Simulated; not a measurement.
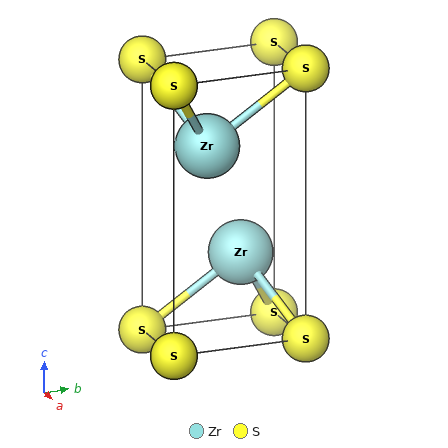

System: Zr₂S, space group P-3m1 (No. 164) (cell built by us, not taken from a database). The picture shows the conventional cell.

Structure:
```xyz
3
Lattice="3.5481 0.0000 0.0000 -1.7741 3.0728 0.0000 0.0000 0.0000 5.5991" Properties=species:S:1:pos:R:3 pbc="T T T"
Zr    0.0000    2.0485    1.5490
Zr    1.7741    1.0243    4.0500
S     0.0000    0.0000    0.0000
```

Method: third-order Birch-Murnaghan fit to density functional energies at scaled volumes of the given relaxed cell, shape and atoms relaxed at each volume (as far as symmetry leaves them free); energies count from the fitted minimum; plane waves with PAW datasets, Γ-centred k mesh. Level: PBE, no spin polarisation.

wave cutoff 420 eV; k mesh 18×18×8; occupations Gaussian; smearing width 0.1 eV.

Predict the energy above the minimum and pressure against volume. The volume takes the values 18.517, 19.127, 19.738, 20.348, 20.959, 21.569, 22.383 Å³/atom.

A third-order Birch–Murnaghan fit gives V0 = 20.35 Å³/atom, B0 = 119 GPa and B′ = 3.8. The energy above the minimum is 71.0 meV/atom at volume 18.517 Å³/atom and 64.5 meV/atom at 22.383 Å³/atom; the lowest computed point is at volume 20.348 Å³/atom (0.0 meV/atom), and no other minimum shows. The pressure falls from 13.36 GPa at volume 18.517 Å³/atom to −9.38 GPa at 22.383 Å³/atom, and changes sign near 20.35 Å³/atom. The solid is metallic at every point.

```
volume (Å³/atom)  energy above the minimum (meV/atom)  pressure (GPa)
          18.517                                 71.0           13.36
          19.127                                 30.0            8.25
          19.738                                  7.2            3.82
          20.348                                  0.0           -0.01
          20.959                                  6.4           -3.33
          21.569                                 24.6           -6.19
          22.383                                 64.5           -9.38
```

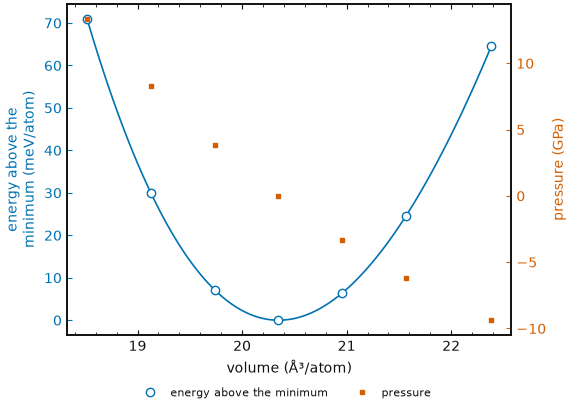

Wall time of the runs with 3 atoms in the input, where recorded: PBE fixed-volume relaxation (6 runs), 57 to 89 s each; PBE cell relaxation, 1.9 min. They ran on one thread of Arm Neoverse V2. Launch command: `dft run input.yaml --threads 1 --pin off --max-ram 2560MiB --backend cpu --events-out ev --progress --plain --runs-dir out`. Each time covers all that its run computed. The hosts were shared, and the program was a development build.
